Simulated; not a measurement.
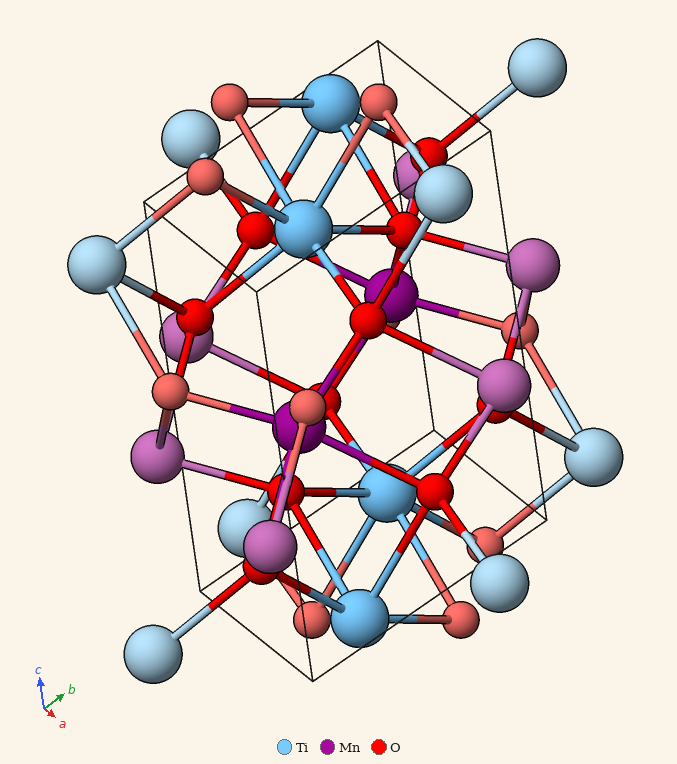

The figure gives a ball-and-stick picture of the atoms, viewed slightly off an axis. One simulation cell is outlined, and atoms on its boundary appear in each equivalent place. Periodic images bonded to atoms of the box are shown as well, in fainter colours.

```yaml
crystal:
  lattice:
    - [5.16767, 0.00000, 0.00000]
    - [-2.58384, 4.47534, 0.00000]
    - [-2.58384, 1.49178, 4.76459]
  atoms:
    - { symbol: Ti, position: [0.35605, 0.64395, 0.06815] }
    - { symbol: Ti, position: [0.64395, 0.35605, 0.93185] }
    - { symbol: Mn, position: [0.14676, 0.85324, 0.44028] }
    - { symbol: Mn, position: [0.85324, 0.14676, 0.55972] }
    - { symbol: O, position: [0.56275, 0.77953, 0.73437] }
    - { symbol: O, position: [0.22047, 0.04885, 0.73437] }
    - { symbol: O, position: [0.95115, 0.43725, 0.73437] }
    - { symbol: O, position: [0.43725, 0.22047, 0.26563] }
    - { symbol: O, position: [0.77953, 0.95115, 0.26563] }
    - { symbol: O, position: [0.04885, 0.56275, 0.26563] }
```

Electronic-structure method: DFT, PAW plane waves, r2SCAN. Parameters: plane-wave cutoff 500 eV, a 6×6×6 sampling of the Brillouin zone, Fermi-Dirac smearing of 0.1 eV, no spin polarisation (a spin-restricted run, not always the ground state). The pressure of the cell is -25 GPa.

> What are the atomic charges by Bader's partition?

Ti +2.07 e; Mn +1.62 e; O -1.23 e.

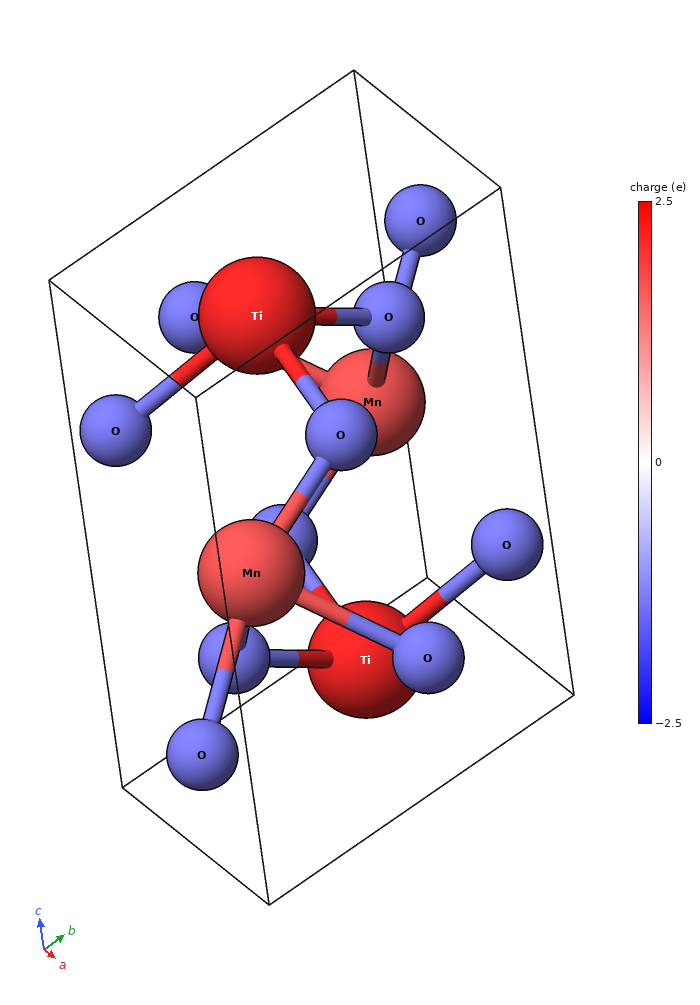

The atoms coloured by those charges.

Provenance: a generated cell, made by putting these elements into a known structure type (the compound may or may not exist in this form); not relaxed. A calculation with the program used it as input.

At this level of theory the cell isn't at rest (stretched, at -25 GPa and force components up to 1.7 eV/Å), so its distances can differ from those at equilibrium, the more so the softer the solid.

Timing: the run behind this (10 atoms in its input) needed 1.8 min of wall time on one thread (processor not recorded). The program was a development build.
